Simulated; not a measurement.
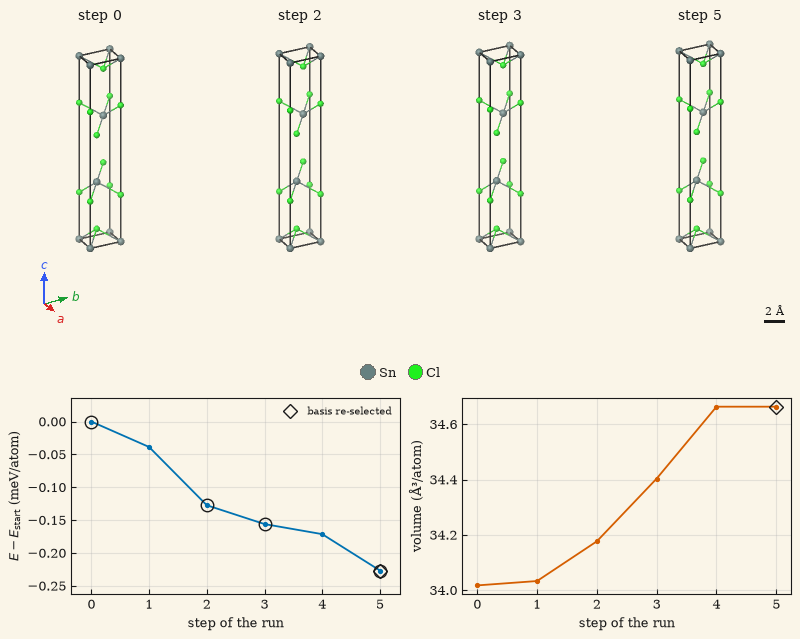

Frames of a relaxation of a crystal of SnCl₂ (built on the cadmium chloride_166 type), marked on the history of the run. The picture is a ball-and-stick view of the conventional cell (3 times the calculation's cell), seen slightly off an axis. Lengths and directions refer to the drawn axes.

Case: cadmium chloride type (R-3m, No. 166).

Computed with DFT PBE, scalar-relativistic, plane waves, PAW.

Input
```yaml
crystal:
  lattice:
    - [2.1613684644, 1.2478666647, 6.3063178865]
    - [-2.1613684644, 1.2478666647, 6.3063178865]
    - [0.0, -2.4957333295, 6.3063178865]
  atoms:
    - { symbol: Sn, position: [0.0, 0.0, 0.0] }
    - { symbol: Cl, position: [0.7442490191, 0.7442490191, 0.7442490191] }
    - { symbol: Cl, position: [0.2557509809, 0.2557509809, 0.2557509809] }
basis:
  ecutwfc: 420
kpoints:
  mp_grid: { grid: [6, 6, 6] }
hamiltonian:
  xc: pbe
scf:
  occupations: { method: gaussian, width: 0.02 }
output:
  forces: true
  stress: true
  eigenvalues: true
relax:
  adjacent_minimum: "off"
  f_tol: 0.01
  max_steps: 80
  cell: { stress_tol: 0.05 }
```

Run as
```bash
dft run input.yaml --threads 1 --pin off --max-ram 2560MiB --backend cpu --events-out ev --progress --plain --runs-dir out
```

Q: What happens along the run?

A: The largest moves relative to the cell, 0.028 Å, are those of Cl2 and Cl3. Cl2 goes along −c. Sn stays in place. The volume changes by +1.9 %, with a = b 4.323 → 4.307 Å (−0.4 %), c 18.919 → 19.419 Å (+2.6 %). The space group stays R-3m (No. 166). Over 4 accepted moves (5 points after the start) the energy falls by 0.2 meV per atom. Largest force component: 0.0037 eV/Å at the start, 0.0021 eV/Å at the end. The pressure goes from −0.02 to 0.03 GPa. At 1 point the geometry stayed and the basis and grid were re-selected for the new cell (energy shift of 0.1 meV per atom at most each time). Energy changes below include the shifts from bases selected anew. From step 0 to 2: volume +0.5 %, energy −0.1 meV per atom. From step 2 to 3: volume +0.7 %, energy 0.0 meV per atom. From step 3 to 5: volume +0.8 %, energy −0.1 meV per atom.

| step | E − E(0), meV/atom | largest force component, eV/Å | pressure, GPa | volume, Å³/atom | note |
| --- | --- | --- | --- | --- | --- |
| 0 | 0.00 | 0.0037 | -0.02 | 34.018 |  |
| 1 | -0.04 | 0.0015 | 0.01 | 34.033 |  |
| 2 | -0.13 | 0.0017 | 0.06 | 34.177 |  |
| 3 | -0.16 | 0.0089 | 0.08 | 34.404 |  |
| 4 | -0.17 | 0.0021 | 0.02 | 34.663 |  |
| 5 | -0.23 | 0.0021 | 0.03 | 34.663 | same geometry, new basis |

Limits of the set-up: without a dispersion correction the spacing of layers or molecules that only dispersion holds together is unreliable.

Run time: the PBE cell relaxation behind this (3 atoms in its input) took 21 s (wall time) on one thread of Arm Neoverse V2, with a peak memory of 0.37 GiB. The host was shared, so the time is rough. The program was a development build.
